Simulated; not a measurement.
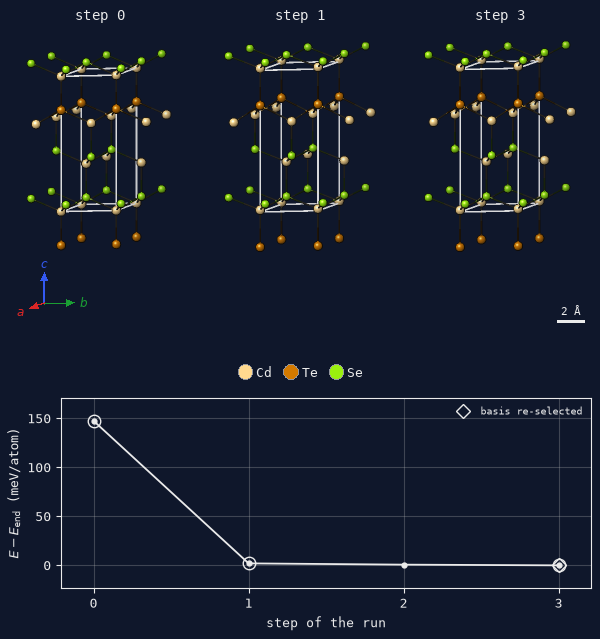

Frames of a relaxation of a crystal of Cd$_{3}$TeSe$_{2}$ (a generated structure, set up in P3m1) (coarse preliminary run), marked on the history of the run. Style: ball-and-stick. Shown: the cell of the calculation, slightly off an axis.

Computed with DFT PBE, scalar-relativistic, plane waves, PAW.

Input file:
```yaml
crystal:
  lattice:
    - [4.25201611, 0.0, 0.0]
    - [-2.12600806, 3.68235397, 0.0]
    - [0.0, 0.0, 10.41526985]
  atoms:
    - { symbol: Cd, position: [0.0, 0.0, 0.0] }
    - { symbol: Cd, position: [0.66666667, 0.33333333, 0.33333333] }
    - { symbol: Cd, position: [0.33333333, 0.66666667, 0.66666667] }
    - { symbol: Te, position: [0.0, 0.0, 0.75] }
    - { symbol: Se, position: [0.66666667, 0.33333333, 0.08333333] }
    - { symbol: Se, position: [0.33333333, 0.66666667, 0.41666667] }
basis:
  ecutwfc: 420
kpoints:
  mp_grid: { grid: [6, 6, 2] }
hamiltonian:
  xc: pbe
scf:
  occupations: { method: gaussian, width: 0.1 }
  lower_state_search: "off"
output:
  forces: true
  stress: true
  eigenvalues: true
relax:
  adjacent_minimum: "off"
  f_tol: 0.04
  max_steps: 70
  cell: { stress_tol: 0.4 }
```

Launched with:
```bash
dft run input.yaml --threads 1 --pin off --max-ram 2560MiB --backend cpu --events-out ev --progress --plain --runs-dir out
```

> What happens along the run?

The energy falls by 148 meV per atom in 2 accepted moves (3 points after the start). The largest force component goes from 1.1 to 0.027 eV/Å. Pressure: 9.94 GPa at the start and 0.16 GPa at the end. At 1 point the geometry stayed and the basis and grid were re-selected for the new cell (energy shift of 0.7 meV per atom at most each time). The atom that moves furthest relative to the cell is Cd3 (0.16 Å along −c). Largest moves by element: Cd 0.16 Å, Se 0.08 Å, Te 0.03 Å. The volume changes by +16.7 %, with a = b 4.252 → 4.475 Å (+5.3 %), c 10.415 → 10.972 Å (+5.3 %). Near-neighbour distances that change, for instance: Cd1–Te4 2.604 → 2.860 Å, Cd3–Te4 2.604 → 2.810 Å, Cd1–Se5 2.604 → 2.713 Å, Cd2–Se5 2.604 → 2.685 Å. Among the angles between lasting bonds that change: Te4–Cd3–Te4 109.5° → 105.6°, Cd3–Te4–Cd3 109.5° → 105.6°, Te4–Cd3–Se6 109.5° → 113.1°. The space group stays P3m1 (No. 156). Cost: 49 s on 1 thread of AMD EPYC 7R43 64-Core Processor (Zen 3), on a shared host, peak memory 0.56 GiB. From step 0 to 1: Cd atoms move most (0.16 Å), volume +15.2 %, energy −146 meV per atom. From step 1 to 3: volume +1.3 %, energy −2.0 meV per atom.
